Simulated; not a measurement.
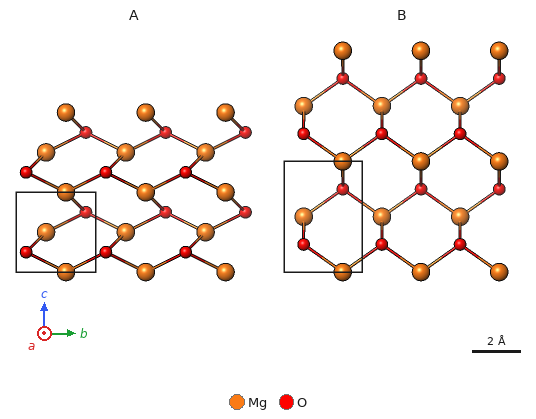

Two geometries of solid MgO (a generated structure, set up in C222_1) (coarse preliminary run), drawn at one scale. One is the start of a relaxation, the other its converged end. Style: ball-and-stick. Shown: the cell of the calculation, repeated 1 × 3 × 2 with one cell outlined, along the a axis.

All numbers below come from an electronic-structure code, DFT PBE, scalar-relativistic, plane waves, PAW. Settings: plane-wave cutoff 420 eV; k-point mesh 6 × 6 × 6; occupations gaussian; smearing width 0.1 eV; no spin polarisation; cell and atoms relaxed; force threshold 0.04 eV/Å; at most 70 steps.

Question: Which of the two is the end point?

Answer: Structure B is the relaxed one. After 13 accepted moves (17 points after the start) the energy has fallen by 9.170 eV per cell of the calculation. The largest force component goes from 7.6 to 0.015 eV/Å. Pressure: 48.61 GPa at the start and 0.12 GPa at the end. The SCF was repeated 4 times at an unchanged geometry on a basis and grid sized afresh for the cell, which shifted the energy by 0.112 eV per cell of the calculation at most. The largest moves relative to the cell, 0.57 Å, are those of Mg and O atoms. Largest moves by element: Mg 0.57 Å, O 0.57 Å. The volume changes by +33.3 %, with a = b 3.325 → 3.260 Å (−2.0 %), c 3.325 → 4.611 Å (+38.7 %). Some distances before and after: Mg–Mg 2.036 → 3.256 Å, Mg–O 2.036 → 1.997 Å. Among the angles between lasting bonds that change: Mg–O–Mg 60.0° → 109.3°, O–Mg–O 60.0° → 109.3°, O–Mg–O 146.4° → 109.7°. The space group, which depends on the tolerance, stays C222_1 (No. 20).

The PBE cell relaxation behind this (4 atoms in its input) needed 59 s on one thread of Intel Xeon Platinum 8375C (Ice Lake), with a peak memory of 0.38 GiB. Command: `dft run input.yaml --threads 1 --pin off --max-ram 2560MiB --backend cpu --events-out ev --progress --plain --runs-dir out`. The host was shared, so the time is rough. The program was a development build.
